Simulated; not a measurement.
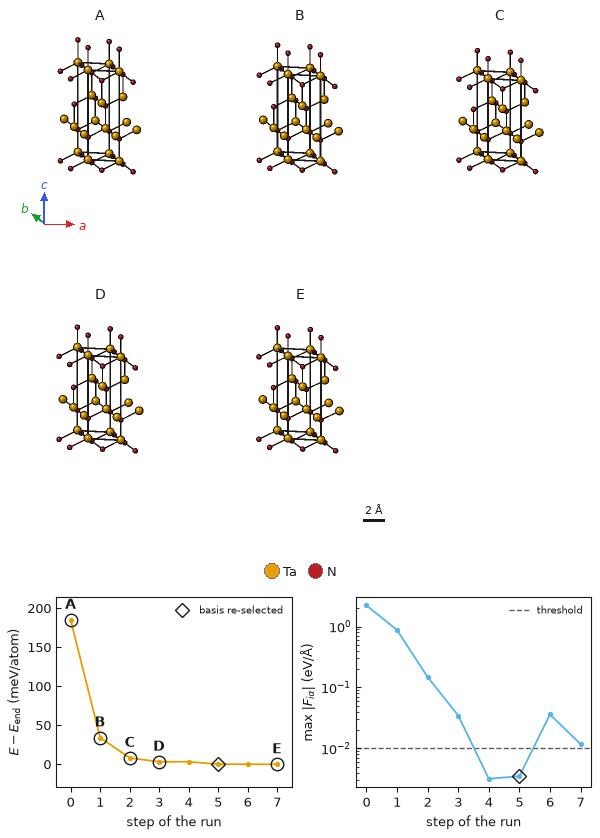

Frames of a relaxation of solid TaN (a generated structure, set up in R3m), marked on the history of the run. The picture is a ball-and-stick view of the cell of the calculation, reduced to other axes, seen slightly off an axis. Lengths and directions refer to the drawn axes.

Case: stacking ABC.

Level of theory: DFT PBE, scalar-relativistic, plane waves, PAW. Settings: plane-wave cutoff 420 eV; k-point mesh 18 × 18 × 6; occupations gaussian; smearing width 0.1 eV; no spin polarisation; cell and atoms relaxed; force threshold 0.01 eV/Å; at most 45 steps.

Describe the path.

Answer. The run was cut off at its time limit before the relaxation converged, so the last structure is only a point on the way. The largest moves relative to the cell, 0.032 Å, are those of Ta and N atoms. Largest moves by element: N 0.032 Å, Ta 0.032 Å. The volume changes by +2.3 %, with a = b 3.152 → 3.326 Å (+5.5 %), c 9.156 → 8.417 Å (−8.1 %). Near-neighbour distances that change, for instance: N–Ta 2.289 → 2.039 Å, Ta–Ta 3.152 → 3.326 Å, Ta–Ta 3.554 → 3.400 Å, N–Ta 1.973 → 2.067 Å. The space group stays R3m (No. 160). After 6 accepted moves (7 points after the start) the energy has fallen by 185 meV per atom. The largest force component goes from 2.2 to 0.012 eV/Å. The pressure goes from 13.88 to 0.02 GPa. The SCF was repeated once at an unchanged geometry on a basis and grid sized afresh for the cell, which shifted the energy by 3.1 meV per atom at most. Cost: 15 min on 1 thread of Intel(R) Xeon(R) Processor @ 2.50GHz (Skylake/Cascade Lake), on a shared host, peak memory 0.66 GiB. Energy changes below include the shifts from bases selected anew. From step 0 to 1: volume +2.6 %, energy −151 meV per atom. From step 1 to 2: volume −2.2 %, energy −26.1 meV per atom. From step 2 to 3: volume +1.9 %, energy −4.9 meV per atom. From step 3 to 7: volume +0.2 %, energy −3.3 meV per atom.
